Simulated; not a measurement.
## Si(111) with OH on 75 % of the top atoms and H on the rest: bands and core levels

What would XPS and angle-resolved spectra of Si(111) with OH on 75 % of the top atoms and H on the rest look like?

Program: an electronic-structure code. Level of theory: DFT, PBE, plane-wave PAW, default files, scalar-relativistic. Results are calculated unless marked as measured.

### Step 1. The starting structure

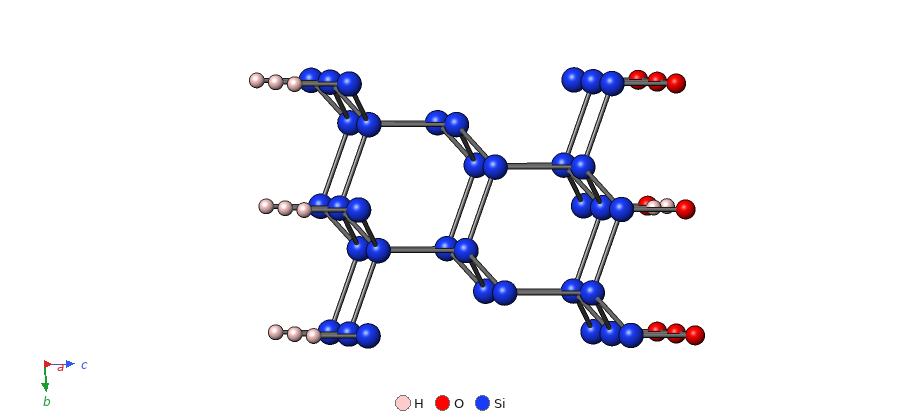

The cell as given, from the side, with the c axis across the page (hydrogen pink, oxygen red, silicon blue). Some periodic images of atoms are drawn too.

The cell holds 35 atoms: 8 H, 3 O and 24 Si. Its edges and angles: a = 7.679 Å, b = 7.679 Å, c = 24.634 Å, α = 90.0°, β = 90.0°, γ = 60.0°. It derives from Si. How the cell was made: terminated face; group: OH; share of top atoms: 0.75; rest: H; oxygen in back bonds: 0; lower face: H. Regions: ad, 7 atoms (3 O and 4 H); L1, 4 atoms (4 Si); L2, 4 atoms (4 Si); L3, 4 atoms (4 Si); mid, 4 atoms (4 Si); rest, 12 atoms (8 Si and 4 H). Vacuum lies along c.

### Step 2. Relaxation

The cut or typed positions aren't at rest, and spectra shift with geometry, so the relaxation comes first. 12 atoms are held to stand for the bulk. A dipole correction cancels the field between unlike faces.

input.yaml

```yaml
crystal:
  lattice:
    - [7.6791796437, 0.0, 0.0]
    - [3.8395898218, 6.6503646517, 0.0]
    - [0.0, 0.0, 24.6337769138]
  atoms:
    - { symbol: H, position: [0.114595574, 0.0, 0.715837323] }
    - { symbol: H, position: [0.614595574, 0.0, 0.715837323] }
    - { symbol: H, position: [0.114595574, 0.5, 0.715837323] }
    - { symbol: O, position: [0.0, 0.0, 0.699599455] }
    - { symbol: O, position: [0.5, 0.0, 0.699599455] }
    - { symbol: O, position: [0.0, 0.5, 0.699599455] }
    - { symbol: H, position: [0.5, 0.5, 0.685391322] }
    - { symbol: Si, position: [0.0, 0.0, 0.629776626] }
    - { symbol: Si, position: [0.5, 0.0, 0.629776626] }
    - { symbol: Si, position: [0.0, 0.5, 0.629776626] }
    - { symbol: Si, position: [0.5, 0.5, 0.629776626] }
    - { symbol: Si, position: [0.833333333, 0.333333333, 0.597960434] }
    - { symbol: Si, position: [0.333333333, 0.333333333, 0.597960434] }
    - { symbol: Si, position: [0.833333333, 0.833333333, 0.597960434] }
    - { symbol: Si, position: [0.333333333, 0.833333333, 0.597960434] }
    - { symbol: Si, position: [0.833333333, 0.333333333, 0.502511856] }
    - { symbol: Si, position: [0.333333333, 0.333333333, 0.502511856] }
    - { symbol: Si, position: [0.833333333, 0.833333333, 0.502511856] }
    - { symbol: Si, position: [0.333333333, 0.833333333, 0.502511856] }
    - { symbol: Si, position: [0.166666667, 0.166666667, 0.470695663] }
    - { symbol: Si, position: [0.666666667, 0.166666667, 0.470695663] }
    - { symbol: Si, position: [0.166666667, 0.666666667, 0.470695663] }
    - { symbol: Si, position: [0.666666667, 0.666666667, 0.470695663] }
    - { symbol: Si, position: [0.166666667, 0.166666667, 0.375247085] }
    - { symbol: Si, position: [0.666666667, 0.166666667, 0.375247085] }
    - { symbol: Si, position: [0.166666667, 0.666666667, 0.375247085] }
    - { symbol: Si, position: [0.666666667, 0.666666667, 0.375247085] }
    - { symbol: Si, position: [0.0, 0.0, 0.343430893] }
    - { symbol: Si, position: [0.5, 0.0, 0.343430893] }
    - { symbol: Si, position: [0.0, 0.5, 0.343430893] }
    - { symbol: Si, position: [0.5, 0.5, 0.343430893] }
    - { symbol: H, position: [0.0, 0.0, 0.284162677] }
    - { symbol: H, position: [0.5, 0.0, 0.284162677] }
    - { symbol: H, position: [0.0, 0.5, 0.284162677] }
    - { symbol: H, position: [0.5, 0.5, 0.284162677] }
kpoints:
  mp_grid: { grid: [3, 3, 1] }
scf:
  occupations: { method: fermi_dirac, width: 0.02 }
  n_extra_bands: 25
hamiltonian:
  xc: pbe
  pseudopotentials: { kind: paw }
output:
  forces: true
  write_potential: true
  volumetric_format: []
efield:
  axis: 3
  dipole_correction: true
relax:
  f_tol: 0.03
  max_steps: 70
  constraints: [{ sites: [23, 24, 25, 26, 27, 28, 29, 30, 31, 32, 33, 34] }]
```

Launch:

```sh
$ dft run input.yaml --threads 4 --pin off --max-ram 11264MiB --backend cpu --events-out ev --progress --plain --runs-dir out
```

Numbers of over 12 decimals in the logs are rounded to 6 here.

Log:

```text
scf.n_extra_bands = 25 over 61 filled bands (N_el = 122.0): the run solves 86 bands
Engine: dft, aarch64-unknown-linux-gnu
Pseudopotentials: kind: paw
Pseudopotential: H, paw, valence charge 1, recommended cutoff 420 eV (normal), H.paw
Pseudopotential: O, paw, valence charge 6, recommended cutoff 420 eV (normal), O.paw
Pseudopotential: Si, paw, valence charge 4, recommended cutoff 420 eV (normal), Si.paw
Functional definition: PBE
  parameter kappa = 0.804
  parameter beta = 0.066725
  exchange = pbe_x(kappa = kappa, mu = beta*pi^2/3)
  correlation = pbe_c(beta = beta)
Crystal: 35 atoms, lattice volume = 1258.031 Å³
Basis set: ecut = 420 eV, 24545 PW (Γ), exchange–correlation on 108×108×360 points (8 copies of the dense FFT grid, shifted against one another)
Bands: 86, of which v1, the nominal top of the filled ones, is band 61 counted from 1 (60 counted from 0)
Symmetry: 1 space group operations
Space group: P1 (ITA 1), of the structure as read, at distance tolerance 1.1e-4 Å
k-points: 5 of 9 (time reversal used)
Non-local potential: H, projectors of the file, l = 0: 2, l = 1: 1
Non-local potential: O, projectors of the file, l = 0: 2, l = 1: 2, l = 2: 1
Non-local potential: Si, projectors of the file, l = 0: 2, l = 1: 2, l = 2: 2
PAW form: soft (Blöchl's): semilocal exchange-correlation on the pseudo side does not see the compensation charge
PAW one-centre angular grid: H, 110 points (default); XC on 64 Gauss nodes
PAW one-centre angular grid: O, 110 points (default); XC on 64 Gauss nodes
PAW one-centre angular grid: Si, 110 points (default); XC on 64 Gauss nodes
Initial density: superposition of atomic densities (neutral atoms: chi_scale 0, normalization atom), corrected by the library's trained network
Initial wavefunctions: pseudopotential atomic-orbital guess
Functional: x = pbe(κ = 0.804, μ = 0.219515), c = pbe(β = 0.066725)
SCF iter   1: F=—  HF=-17089.091129 eV  |F-HF|=—  |Δ(HF+E_count)|=         —  Δρ=2.04e-3  dr2=4.76e-1  ethr=1.77e-3  p=-0.129 e·Å  D=-1.86e-2 V/Å  ΔV_dip=0.46 eV  dr2_dipole=3.23e-2  V_vac-E_F(+/−)=4.09/3.63 eV  ⟨swp⟩=8.8  Hψ=2445  notcnv=0  defer=28
efield: sawtooth ramp at fractional position 0.9500 (placed from the atoms, in the widest stretch of the axis that holds none; the zero of the levels goes with the place), width 0.1000; the density the first Hamiltonian is built on has a dipole p = -0.129 e·Å; the dipole correction subtracts the counter field D = -1.86e-2 V/Å, which shifts the + side's vacuum level by +0.46 eV against the − side's; the planar-averaged density in the ramp window peaks in size at 1.6e-5 e/Å³
preconditioner: auto → Resta (q_TF=auto, 1.849 Å⁻¹)  ε∞=3.0  [insulator: Δε(μ)=0.976 eV  Ē_g=8.046 eV  σ=0.020 eV  W_gap=1.00  n_scr=134 (ndim 8)  ℏωp=11.3 eV  f_vac=0.504  D(μ)=0.00/eV (n_scr^D=0)  ε∞_Penn≈3.0  vacuum switching on, ρ_ref=4.7e-3 e/Å³]
SCF iter   2: F=—  HF=-17089.027677 eV  |F-HF|=—  |Δ(HF+E_count)|=   6.35e-2  Δρ=1.04e-3  dr2=4.26e-2  ethr=3.90e-4  p=-0.018 e·Å  D=-2.63e-3 V/Å  ΔV_dip=0.06 eV  dr2_dipole=9.02e-3  V_vac-E_F(+/−)=4.22/4.16 eV  ⟨swp⟩=3.4  Hψ=654  notcnv=0  defer=80
SCF iter   3: F=—  HF=-17089.024258 eV  |F-HF|=—  |Δ(HF+E_count)|=   3.42e-3  Δρ=4.29e-4  dr2=3.63e-3  ethr=3.49e-5  p=-0.067 e·Å  D=-9.57e-3 V/Å  ΔV_dip=0.24 eV  dr2_dipole=1.04e-3  V_vac-E_F(+/−)=4.26/4.03 eV  ⟨swp⟩=3.4  Hψ=570  notcnv=0  defer=80
SCF iter   4: F=—  HF=-17089.024957 eV  |F-HF|=—  |Δ(HF+E_count)|=   7.00e-4  Δρ=2.29e-4  dr2=1.26e-3  ethr=2.98e-6  p=-0.049 e·Å  D=-7.00e-3 V/Å  ΔV_dip=0.17 eV  dr2_dipole=1.06e-4  V_vac-E_F(+/−)=4.24/4.07 eV  ⟨swp⟩=2.0  Hψ=621  notcnv=0  defer=80
SCF iter   5: F=—  HF=-17089.025405 eV  |F-HF|=—  |Δ(HF+E_count)|=   4.48e-4  Δρ=9.76e-5  dr2=1.39e-4  ethr=1.03e-6  p=-0.052 e·Å  D=-7.46e-3 V/Å  ΔV_dip=0.18 eV  dr2_dipole=2.87e-5  V_vac-E_F(+/−)=4.27/4.08 eV  ⟨swp⟩=2.6  Hψ=619  notcnv=0  defer=80
SCF iter   6: F=-17089.025421 eV  HF=-17089.025416 eV  |F-HF|=4.97e-6  |Δ(HF+E_count)|=   1.07e-5  Δρ=3.58e-5  dr2=1.71e-5  ethr=1.84e-8  p=-0.049 e·Å  D=-7.07e-3 V/Å  ΔV_dip=0.17 eV  dr2_dipole=2.50e-7  V_vac-E_F(+/−)=4.26/4.09 eV  ⟨swp⟩=11.0  Hψ=3775  notcnv=0
SCF 1 converged in 6 iterations: F = -17089.025421 eV  dr2 = 1.71e-5
  greatest PAW one-centre occupation: 0.865 electrons in one spin orbital (limit 2), on the O atom at site 5 (counted from 0), in its partial waves of l = 0
relax step   1: F+E_penalty+E_count = -17089.02542104 eV  Δ(F+E_penalty+E_count) = +0.000e0 eV  max|allowed force component| = 2.886e0 eV/Å  Δτ_max = 0.0000 Å  (6 SCF iters, dr2 threshold 2.25e-5 eV, accepted)
Initial density: handed on by an earlier stage of this run
Initial wavefunctions: those handed on with the density
iter 1 solved again at ethr=3.68e-4 eV; its pass at ethr=3.10e-3 eV (dr2=4.49e-1 eV) is discarded
SCF iter   1: F=—  HF=-17089.297827 eV  |F-HF|=—  |Δ(HF+E_count)|=         —  Δρ=8.66e-3  dr2=4.50e-1  ethr=3.68e-4  p=-0.049 e·Å  D=-7.07e-3 V/Å  ΔV_dip=0.17 eV  dr2_dipole=1.88e-3  V_vac-E_F(+/−)=4.25/4.08 eV  ⟨swp⟩=2.0  Hψ=1864  notcnv=0  defer=80
efield: sawtooth ramp at fractional position 0.9500 (handed on by an earlier solve), width 0.1000; the density the first Hamiltonian is built on has a dipole p = -0.049 e·Å; the dipole correction subtracts the counter field D = -7.07e-3 V/Å, which shifts the + side's vacuum level by +0.17 eV against the − side's; the planar-averaged density in the ramp window peaks in size at 2.4e-6 e/Å³
preconditioner: auto → Resta (q_TF=auto, 1.849 Å⁻¹)  ε∞=3.0  [insulator: Δε(μ)=0.983 eV  Ē_g=8.013 eV  σ=0.020 eV  W_gap=1.00  n_scr=134 (ndim 8)  ℏωp=11.3 eV  f_vac=0.503  D(μ)=0.00/eV (n_scr^D=0)  ε∞_Penn≈3.0  vacuum switching on, ρ_ref=4.7e-3 e/Å³]
SCF iter   2: F=—  HF=-17089.209006 eV  |F-HF|=—  |Δ(HF+E_count)|=   8.88e-2  Δρ=4.19e-3  dr2=1.01e-1  ethr=3.68e-4  p=-0.013 e·Å  D=-1.80e-3 V/Å  ΔV_dip=0.04 eV  dr2_dipole=7.47e-5  V_vac-E_F(+/−)=4.13/4.09 eV  ⟨swp⟩=2.6  Hψ=671  notcnv=0  defer=80
SCF iter   3: F=—  HF=-17089.204094 eV  |F-HF|=—  |Δ(HF+E_count)|=   4.91e-3  Δρ=1.38e-3  dr2=2.81e-2  ethr=8.24e-5  p=-0.025 e·Å  D=-3.61e-3 V/Å  ΔV_dip=0.09 eV  dr2_dipole=5.44e-3  V_vac-E_F(+/−)=4.14/4.05 eV  ⟨swp⟩=3.0  Hψ=710  notcnv=0  defer=80
SCF iter   4: F=—  HF=-17089.199064 eV  |F-HF|=—  |Δ(HF+E_count)|=   5.03e-3  Δρ=3.56e-4  dr2=1.99e-3  ethr=2.31e-5  p=0.010 e·Å  D=1.44e-3 V/Å  ΔV_dip=-0.04 eV  dr2_dipole=4.40e-4  V_vac-E_F(+/−)=4.06/4.10 eV  ⟨swp⟩=3.0  Hψ=871  notcnv=0  defer=80
[...]
SCF iter   5: F=—  HF=-17089.332364 eV  |F-HF|=—  |Δ(HF+E_count)|=   6.54e-7  Δρ=6.18e-6  dr2=1.49e-6  ethr=1.65e-9  p=0.034 e·Å  D=4.86e-3 V/Å  ΔV_dip=-0.12 eV  dr2_dipole=6.60e-7  V_vac-E_F(+/−)=3.94/4.06 eV  ⟨swp⟩=2.0  Hψ=645  notcnv=0  defer=80
SCF iter   6: F=-17089.332364 eV  HF=-17089.332364 eV  |F-HF|=3.70e-8  |Δ(HF+E_count)|=   1.30e-7  Δρ=1.90e-6  dr2=8.09e-8  ethr=8.20e-11  p=0.034 e·Å  D=4.91e-3 V/Å  ΔV_dip=-0.12 eV  dr2_dipole=1.45e-8  V_vac-E_F(+/−)=3.94/4.07 eV  ⟨swp⟩=9.0  Hψ=3227  notcnv=0
SCF 13 converged in 6 iterations: F = -17089.332364 eV  dr2 = 8.09e-8
relax step  13: F+E_penalty+E_count = -17089.33236376 eV  Δ(F+E_penalty+E_count) = -1.289e-4 eV  max|allowed force component| = 2.427e-3 eV/Å  Δτ_max = 0.0111 Å  (6 SCF iters, accepted)
NSCF: frozen V_eff on 5 k-points
the band table was solved once a step of the walk had ended and its energy, with any forces and stress, was formed, with the checks that follow a solve (3004 applications of the Hamiltonian). They found nothing against the state; the energy, forces and stress were not computed again (output.eigenvalues in the input reference)
WARN: The output density's exchange-correlation potential varies sharply where the density is thin. Do not read a vacuum level from v_tot or v_xc, or from such a field of the output density. On a cell that repeats whose density bears no net charge and no dipole along the vacuum's axis use v_es (v_loc + v_h of the components); under efield.dipole_correction with no amplitude use v_es + v_field, which holds any externa [...]
SCF converged after 6 iterations
Free energy (F): -17089.332364 eV
Harris-Foulkes:  -17089.332364 eV  (|F-HF|=3.70e-8)
Internal energy: -17089.332364 eV  (E = F + TS)
E sigma→0 (E₀):  -17089.332364 eV
Fermi energy:    0.394499 eV
Dipole field:    D = 0.004847 V/Å  (p = 0.033699 e·Å, saw-weighted, corrected)
Work function:   Φ+ = 3.9450 eV   Φ− = 4.0644 eV
Levels:          The Fermi level and band energies are counted from a zero that moves with the ramp; work functions are not
--- Per-component energies (eV) ---
  E_band       = -726.893842
  E_kinetic    = 1607.526275
  E_local      = -34000.892749  (includes V_loc(G=0)·N_el)
  E_nonlocal   = 780.322058
  E_hartree    = 16276.959643
  E_xc         = -1614.966102
  E_vxc        = -1492.883224  (∫ρ·V_xc dr)
  E_paw        = -12787.870164  (= ΣΔE_a)
  E_vpaw       = -174.587596  (= ΣTr[D̂ρ^β])
  E_aug_tail   = -0.002314  (compensation charges beyond the density's cutoff)
  E_efield     = 0.000082  (sawtooth field / dipole correction)
  E_vefield    = -0.281618  (∫n·V_field dr)
  E_ewald      = 12649.590908
  E_smearing   = -0.000000  (= −TS)
  E_closure    = 0.000000  (closes the sum)
  Σ components = -17089.332364   (vs F -17089.332364, Δ=0.00e0)
--- Forces (eV/Å), atoms counted from 1 ---
  atom   1  H     -0.00120406    -0.00166587    -0.00049933
  atom   2  H     -0.00146708     0.00089030     0.00117600
  atom   3  H     -0.00085931     0.00070212     0.00107779
  atom   4  O      0.00188814     0.00055146     0.00027775
  atom   5  O      0.00061538    -0.00028149    -0.00093663
  atom   6  O      0.00165150     0.00242651     0.00011220
  atom   7  H      0.00007746     0.00036642     0.00008019
  atom   8  Si     0.00025907     0.00040429    -0.00020059
  atom   9  Si    -0.00025494     0.00024947     0.00025484
  atom  10  Si    -0.00051545     0.00004655     0.00066169
  atom  11  Si     0.00017678    -0.00029406     0.00023977
  atom  12  Si    -0.00038682     0.00006080     0.00067404
  atom  13  Si     0.00060348     0.00053560    -0.00023197
  atom  14  Si    -0.00037223     0.00002834    -0.00068359
  atom  15  Si    -0.00055349    -0.00070046     0.00054168
  atom  16  Si    -0.00012578    -0.00063197     0.00005753
  atom  17  Si    -0.00018890    -0.00078936     0.00002220
  atom  18  Si    -0.00017177     0.00019433    -0.00011137
  atom  19  Si     0.00018101     0.00037219    -0.00008524
  atom  20  Si     0.00051306    -0.00031926    -0.00061834
  atom  21  Si    -0.00017614     0.00004102    -0.00026525
  atom  22  Si     0.00010152    -0.00019608     0.00067073
  atom  23  Si    -0.00009719     0.00028570    -0.00018756
  atom  24  Si    -0.01204633    -0.01132289    -0.06995925
  atom  25  Si     0.01423875     0.01330949    -0.08857323
  atom  26  Si     0.02905641     0.00700506    -0.08356634
  atom  27  Si    -0.03173338    -0.01198937    -0.06431622
  atom  28  Si    -0.00309350    -0.00135229     0.84398581
  atom  29  Si     0.00230134     0.00111659     0.86151523
  atom  30  Si     0.00134266     0.00011634     0.86858404
  atom  31  Si    -0.00027318     0.00106980     0.83040632
  atom  32  H     -0.00006332    -0.00015157    -0.77606613
  atom  33  H      0.00088624    -0.00086964    -0.77384433
  atom  34  H      0.00004099     0.00200708    -0.77307532
  atom  35  H     -0.00032604    -0.00136514    -0.77710562
  max |Σ_I F_I| component: 1.50e-4 eV/Å
--- Band table (eV; the first three rows and the last of 5) ---
  k-point 0: bands = [... 57 lower, -0.5901, -0.5399, -0.1555, -0.0954, 0.9008, 0.9042, 0.9132, 1.3640, ... 21 higher]
  k-point 1: bands = [... 57 lower, -1.4775, -1.1532, -1.0571, -0.5358, 1.0362, 1.6261, 1.6963, 1.7869, ... 21 higher]
  k-point 2: bands = [... 57 lower, -1.4873, -1.1463, -1.0537, -0.5318, 1.0358, 1.6236, 1.7069, 1.7901, ... 21 higher]
  k-point 4: bands = [... 57 lower, -1.7864, -1.4661, -1.4303, -1.3218, 1.9656, 2.0119, 2.1555, 2.4665, ... 21 higher]
--- Relaxed structure (13 steps of the walk, 11 accepted, 0 SCFs on fresh bases) ---
  F+E_penalty+E_count = -17089.33236376 eV   max|allowed force component| = 2.427e-3 eV/Å
  atoms:
    - { symbol: H, position: [0.036359, 0.049127, 0.720269] }
    - { symbol: H, position: [0.601449, 0.011752, 0.717100] }
    - { symbol: H, position: [0.028888, 0.580543, 0.718011] }
    - { symbol: O, position: [-0.021468, -0.017311, 0.699513] }
    - { symbol: O, position: [0.498498, -0.00734848, 0.699816] }
    - { symbol: O, position: [-0.00824157, 0.492076, 0.699568] }
    - { symbol: H, position: [0.498131, 0.496952, 0.691951] }
    - { symbol: Si, position: [-0.00437682, -0.00391733, 0.631184] }
    - { symbol: Si, position: [0.500272, -0.00153765, 0.631542] }
    - { symbol: Si, position: [-0.000684056, 0.497748, 0.631322] }
    - { symbol: Si, position: [0.498690, 0.498779, 0.630902] }
    - { symbol: Si, position: [0.832690, 0.330953, 0.600010] }
    - { symbol: Si, position: [0.332761, 0.331729, 0.599189] }
    - { symbol: Si, position: [0.831576, 0.829719, 0.598185] }
    - { symbol: Si, position: [0.331288, 0.833318, 0.600477] }
    - { symbol: Si, position: [0.834013, 0.332847, 0.503825] }
    - { symbol: Si, position: [0.333277, 0.333205, 0.503359] }
    - { symbol: Si, position: [0.833509, 0.832955, 0.502531] }
    - { symbol: Si, position: [0.332817, 0.834296, 0.504128] }
    - { symbol: Si, position: [0.166732, 0.166688, 0.471087] }
    - { symbol: Si, position: [0.666623, 0.167145, 0.471009] }
    - { symbol: Si, position: [0.167586, 0.666590, 0.471035] }
    - { symbol: Si, position: [0.666021, 0.666276, 0.471145] }
    - { symbol: Si, position: [0.166666667, 0.166667, 0.375247] }
    - { symbol: Si, position: [0.666667, 0.166667, 0.375247] }
    - { symbol: Si, position: [0.166667, 0.666667, 0.375247] }
    - { symbol: Si, position: [0.666667, 0.666667, 0.375247] }
    - { symbol: Si, position: [0.0, 0.0, 0.343431] }
    - { symbol: Si, position: [0.500000, 0.0, 0.343431] }
    - { symbol: Si, position: [-2.7755575615628914e-17, 0.500000, 0.343431] }
    - { symbol: Si, position: [0.500000, 0.500000, 0.343431] }
    - { symbol: H, position: [0.0, 0.0, 0.284162677] }
    - { symbol: H, position: [0.500000, 0.0, 0.284162677] }
    - { symbol: H, position: [-2.7755575615628914e-17, 0.500000, 0.284162677] }
    - { symbol: H, position: [0.500000, 0.500000, 0.284162677] }
```

Elapsed: 3.6 min, on 4 threads of Arm Neoverse V1, shared host; peak memory 2.4 GiB; 14 min of CPU time.

Relaxation path:

| step | energy less that of the first step (eV) | largest force component (eV/Å) |
| --- | --- | --- |
| 1 | 0.0000 | 2.8858 |
| 2 | -0.1738 | 1.6013 |
| 3 | -0.2571 | 0.7460 |
| 4 | -0.2985 | 0.1301 |
| 5 | -0.3029 | 0.0554 |
| 6 | -0.3053 | 0.0302 |
| 7 | -0.3013 | 0.4688 |
| 8 | -0.3061 | 0.0075 |
| 9 | -0.3060 | 0.1510 |
| 10 | -0.3066 | 0.0234 |
| 11 | -0.3066 | 0.0684 |
| 12 | -0.3068 | 0.0413 |
| 13 | -0.3069 | 0.0024 |

Relaxation steps 7, 9 were tried and not accepted.

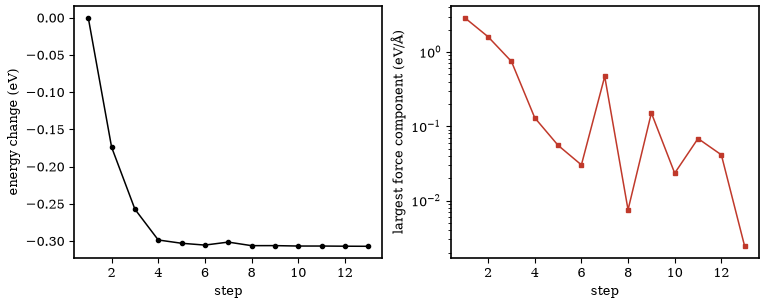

Energy and largest force along the relaxation.

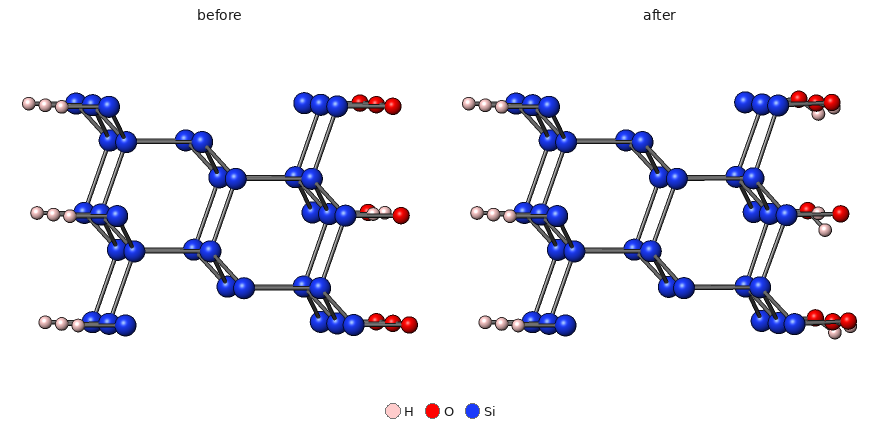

The structure before and after the relaxation, drawn at the same scale.

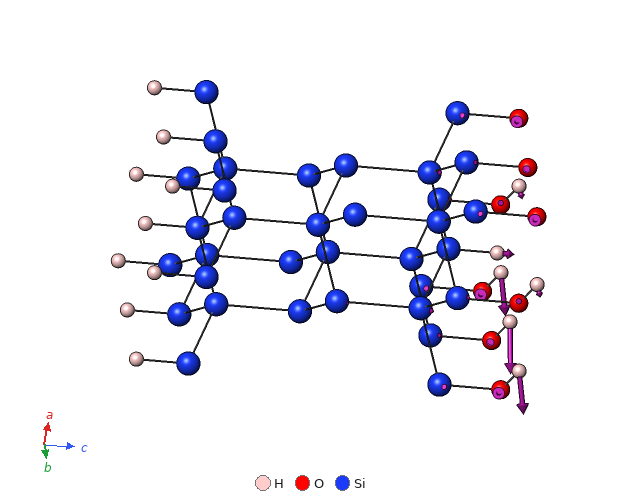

Displacements in the relaxation, exaggerated; the longest in the cell stands for 0.64 Å. Some periodic images of atoms are drawn too.

The atoms that moved most (Å):

```
atom      dx      dy      dz  length
  H3  -0.349   0.536   0.054   0.641
  H1  -0.412   0.327   0.109   0.537
  O4  -0.231  -0.115  -0.002   0.258
  H7  -0.026  -0.020   0.162   0.165
  O6  -0.094  -0.053  -0.001   0.108
  H2  -0.056   0.078   0.031   0.101
 Si8  -0.049  -0.026   0.035   0.065
Si15  -0.016   0.000   0.062   0.064
```

Numbers from this step:

- free energy: -17089.3324 eV
- Fermi energy: 0.3945 eV
- symmetry operations: 1
- gap on the k-mesh: 0.9962 eV
- ionisation potential, upper face: 4.434 eV
- upper vacuum level less the lowest empty level (Kohn–Sham affinity): 3.438 eV
- ionisation potential, lower face: 4.555 eV

The relaxation ends 8.8 meV an atom lower, with a largest force component of 0.0024 eV/Å on the free atoms.

(Part 1 of 3 ends here.)

[Logs are printed without paths, hosts, clocks, repeated set-up lines and the standing remarks that a program may print on its own settings, such as how far it seeks lower states.]

[Hosts, paths, dates, database ids (printed as entryN), source tags and the programs' standing remarks are cut or masked in the printed files.]

[Maps of the electrostatic potential energy from the program leave out the sawtooth potential of an applied field or a dipole correction, so their vacuum need not be flat; work functions include it.]
